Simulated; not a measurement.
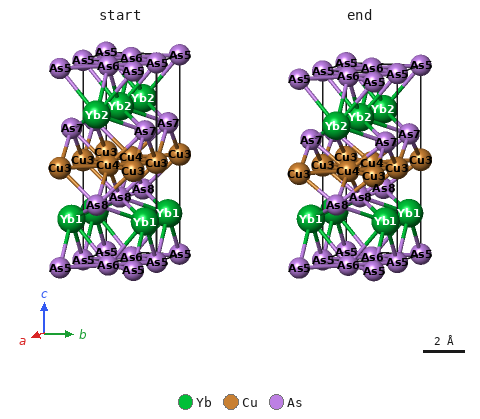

The structure of solid YbCuAs₂ (a generated structure, set up in P4/nmm) (coarse preliminary run) before (left) and after (right) a relaxation, at one scale.

A ball-and-stick model of the cell of the calculation, repeated 2 × 1 × 1 with one cell outlined, seen slightly off an axis.

Theory: DFT PBEsol, scalar-relativistic, plane waves, PAW. Set-up: plane-wave cutoff 420 eV; k-point mesh 6 × 6 × 2; occupations gaussian; smearing width 0.1 eV; no spin polarisation; cell and atoms relaxed; force threshold 0.05 eV/Å; at most 80 steps.

Question: Summarise the run.

Answer: After 3 accepted moves (4 points after the start) the energy has fallen by 65.2 meV per atom. Largest force component: 1.4 eV/Å at the start, 0.025 eV/Å at the end. Pressure: −2.58 GPa at the start and −0.09 GPa at the end. The SCF was repeated once at an unchanged geometry on a basis and grid sized afresh for the cell, which shifted the energy by 0.1 meV per atom at most. The largest moves relative to the cell, 0.19 Å, are those of As7 and As8. As8 goes along +c. By element the largest moves are As 0.19 Å, Yb 0.13 Å. Cu stays in place. The drawn cell changes as follows: a = b 3.820 → 3.883 Å (+1.6 %), c 9.953 → 9.428 Å (−5.3 %); the volume changes by −2.2 %. Near-neighbour distances that change, for instance: Yb1–Cu3 3.341 → 3.136 Å, Cu3–As7 2.614 → 2.452 Å, Yb1–As8 2.866 → 2.910 Å, As5–As6 2.701 → 2.745 Å. The space group stays P4/nmm (No. 129).

Limits of the set-up: 4f states are treated without a Hubbard U.

The PBEsol cell relaxation behind this (8 atoms in its input) needed 18 s of wall time on 8 threads of Arm Neoverse V1, with a peak memory of 0.98 GiB. Launch command: `dft run input.yaml --threads 8 --pin off --max-ram 14336MiB --backend cpu --events-out ev --progress --plain --runs-dir out`. The host was shared, and the program was a development build.
